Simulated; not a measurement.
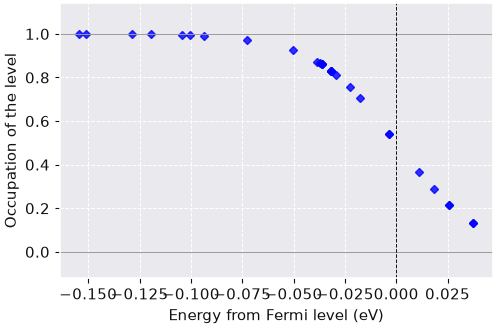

Occupations of the one-electron levels of the k mesh against their energy, from a run on Cu2O, space group Fm-3m (No. 225), 3 atoms in the cell, antifluorite type, with the program.

Question: Which smearing scheme was used (Fermi-Dirac, Gaussian, Methfessel-Paxton or cold), and about what width?

Answer: Fermi-Dirac smearing with a width of 0.02 eV. The occupations stay between 0 and 1 and have long exponential tails; the slope at the Fermi level is 1/(4 × width).

PAW datasets: the set soft_1.

The PBE single point behind this (3 atoms in its input) needed 2.6 s of wall time on 4 threads of AMD EPYC (Zen 3), with a peak memory of 0.34 GiB. The host was shared, and the program was a development build.
